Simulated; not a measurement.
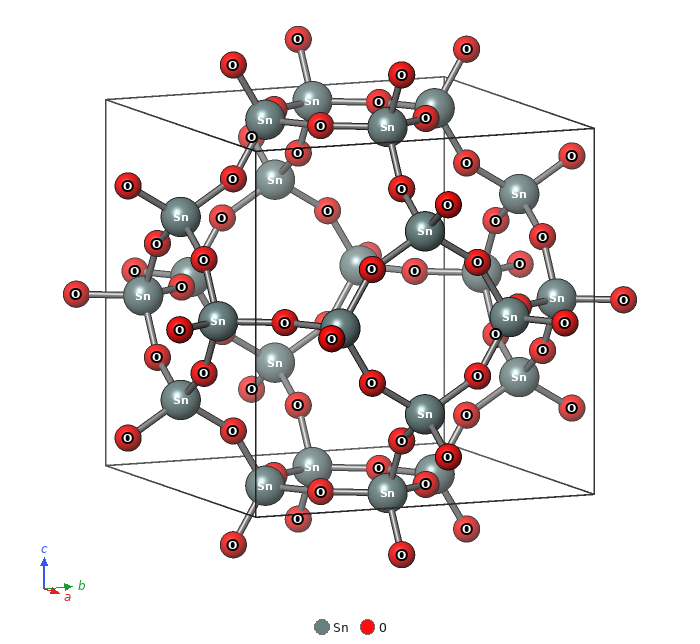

SnO2 (space group Im-3m, No. 229): coordinates from a relaxation with the program, DFT PBE, scalar-relativistic, plane waves, PAW; the starting structure was generated, so it need not be a known form of this composition.

Bonds are taken as O–Sn below 2.2 Å. Simplification: prune 0- and 1-connected atoms, fold 2-connected ones into links.

What kind of net remains, and which atoms are its nodes?

A uninodal 4-connected, three-periodic net: Sn is a 4-connected node. O becomes part of the edges.

Name the underlying net.

It is the sod net, known from the sodalite framework.

Is the net interpenetrated?

It is a single net, without interpenetration.

Give the point symbol of each node (shortest cycle at each angle).

Sn: 4^2.6^4.

Give the first five terms of the coordination sequence (nodes one, two, three … edges away).

Sn: 4, 10, 20, 34, 52.

The simplified net, drawn on the atoms' positions. Nodes are coloured by element. Edges to nodes outside the piece are drawn as stubs.

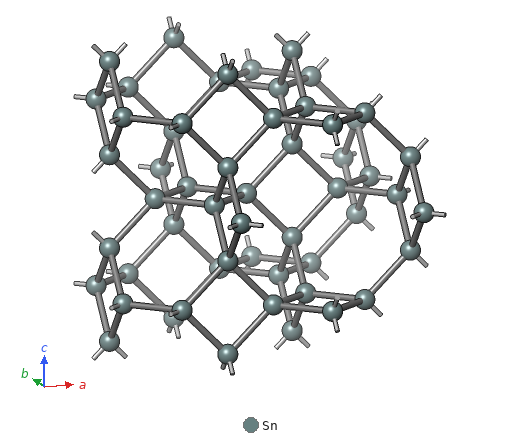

The PBE cell relaxation behind this (18 atoms in its input) took 1.7 min (wall time) on one thread of Arm Neoverse V2, with a peak memory of 0.93 GiB. Launch command: `dft run input.yaml --threads 1 --pin off --max-ram 2560MiB --backend cpu --events-out ev --progress --plain --runs-dir out`. The host was shared with other jobs. The program was a development build.
